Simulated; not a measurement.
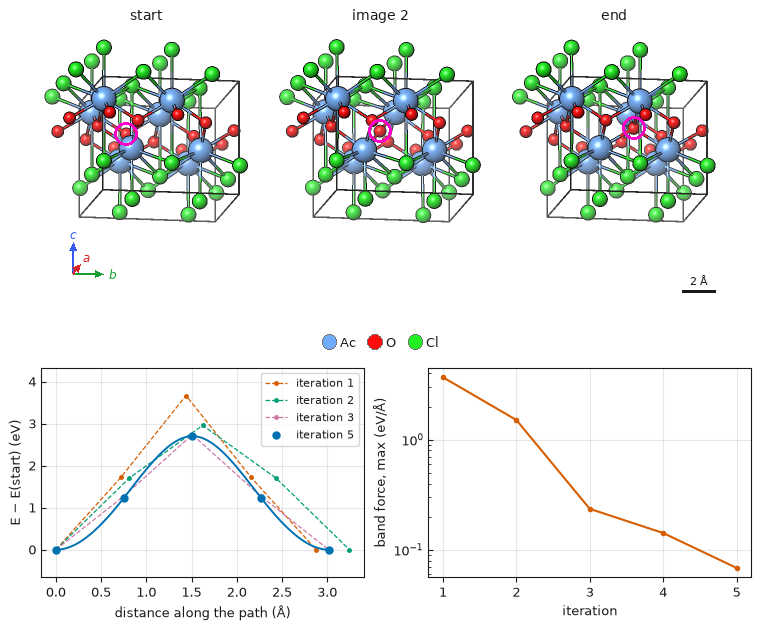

NEB run on a defect cell of composition Ac$_{8}$Cl$_{8}$O$_{7}$ (23 atoms in the cell). Images are numbered from 0 (start) to 4 (end). The plot follows the band through its iterations. Style: ball-and-stick. Shown: the simulation cell (origin moved), from a free direction. The moving atom is ringed, with any periodic copies. Bonds to atoms that aren't drawn are left out.

All numbers below come from DFT PBEsol, scalar-relativistic, plane waves, PAW.

Input
```yaml
crystal:
  lattice:
    - [8.417871807, 0.0, 0.0]
    - [0.0, 8.417871807, 0.0]
    - [0.0, 0.0, 7.0407561397]
  atoms:
    - { symbol: Ac, position: [0.2501791486, 0.0, 0.1795653328] }
    - { symbol: Ac, position: [0.0, 0.2501791486, 0.8204346672] }
    - { symbol: O, position: [0.0, 0.0, 0.0] }
    - { symbol: O, position: [0.2515487806, 0.2515487806, 0.0] }
    - { symbol: Cl, position: [0.2475779757, 0.0, 0.6312744079] }
    - { symbol: Cl, position: [0.0, 0.2475779757, 0.3687255921] }
    - { symbol: Ac, position: [0.2450930259, 0.5, 0.1842817049] }
    - { symbol: Ac, position: [0.0, 0.7498208514, 0.8204346672] }
    - { symbol: O, position: [0.0, 0.5, -0.0005445609] }
    - { symbol: O, position: [0.2515487806, 0.7484512194, 0.0] }
    - { symbol: Cl, position: [0.2521414924, 0.5, 0.6345085333] }
    - { symbol: Cl, position: [0.0, 0.7524220243, 0.3687255921] }
    - { symbol: Ac, position: [0.7498208514, 0.0, 0.1795653328] }
    - { symbol: Ac, position: [0.5, 0.2450930259, 0.8157182951] }
    - { symbol: O, position: [0.5, 0.0, 0.0005445609] }
    - { symbol: O, position: [0.7484512194, 0.2515487806, 0.0] }
    - { symbol: Cl, position: [0.7524220243, 0.0, 0.6312744079] }
    - { symbol: Cl, position: [0.5, 0.2521414924, 0.3654914667] }
    - { symbol: Ac, position: [0.7549069741, 0.5, 0.1842817049] }
    - { symbol: Ac, position: [0.5, 0.7549069741, 0.8157182951] }
    - { symbol: O, position: [0.7484512194, 0.7484512194, 0.0] }
    - { symbol: Cl, position: [0.7478585076, 0.5, 0.6345085333] }
    - { symbol: Cl, position: [0.5, 0.7478585076, 0.3654914667] }
basis:
  ecutwfc: 600
  ecutrho_ratio: 5
kpoints:
  mp_grid: { grid: [2, 2, 2] }
hamiltonian:
  xc: pbesol
scf:
  occupations: { method: gaussian, width: 0.05 }
output:
  forces: true
  stress: false
  eigenvalues: true
neb:
  images: 3
  climbing: immediate
  f_tol: 0.08
  max_iterations: 30
  order_check: false
  final_atoms:
    - { symbol: Ac, position: [0.2498592, -0.00504782, 0.18428175] }
    - { symbol: Ac, position: [-0.00504782, 0.2498592, 0.81571825] }
    - { symbol: O, position: [0.00140795, 0.00140795, 0.0] }
    - { symbol: O, position: [0.49831046, 0.49831046, 0.0] }
    - { symbol: Cl, position: [0.2498592, 0.00200069, 0.63450854] }
    - { symbol: Cl, position: [0.00200069, 0.2498592, 0.36549146] }
    - { symbol: Ac, position: [0.2498592, 0.50476623, 0.18428175] }
    - { symbol: Ac, position: [3.834e-05, 0.7498592, 0.82043469] }
    - { symbol: O, position: [0.00140795, 0.49831046, 0.0] }
    - { symbol: O, position: [0.2498592, 0.7498592, -0.00054455] }
    - { symbol: Cl, position: [0.2498592, 0.49771772, 0.63450854] }
    - { symbol: Cl, position: [-0.00256284, 0.7498592, 0.36872559] }
    - { symbol: Ac, position: [0.7498592, 3.834e-05, 0.17956531] }
    - { symbol: Ac, position: [0.50476623, 0.2498592, 0.81571825] }
    - { symbol: O, position: [0.49831046, 0.00140795, 0.0] }
    - { symbol: O, position: [0.7498592, 0.2498592, 0.00054455] }
    - { symbol: Cl, position: [0.7498592, -0.00256284, 0.63127441] }
    - { symbol: Cl, position: [0.49771772, 0.2498592, 0.36549146] }
    - { symbol: Ac, position: [0.7498592, 0.49968007, 0.17956531] }
    - { symbol: Ac, position: [0.49968007, 0.7498592, 0.82043469] }
    - { symbol: O, position: [0.7498592, 0.7498592, 0.0] }
    - { symbol: Cl, position: [0.7498592, 0.50228125, 0.63127441] }
    - { symbol: Cl, position: [0.50228125, 0.7498592, 0.36872559] }
```

Command:
```bash
dft run input.yaml --threads 8 --pin off --max-ram 12288MiB --backend cpu --events-out ev --progress --plain --runs-dir out
```

> How did the profile develop, and is the result final?

The run is converged, with reservations. The band converged in 5 iterations. The largest component of the band force went from 3.7 to 0.069 eV/Å. The climbing image converged on the top of the path. Its curvatures weren't checked. The first iteration put the highest image at 3.67 eV. The barrier is about 2.70 eV in both directions, with image 2 at the top; the ends have the same energy.

Limits of the set-up: the k-point mesh is coarse for a cell with partly filled bands; the periodic images lie only 7.0 Å apart, so the values are limited by the cell's size.

Cost: 5 min on 8 threads of Arm Neoverse V2, with other jobs on the host, peak memory 8.9 GiB.
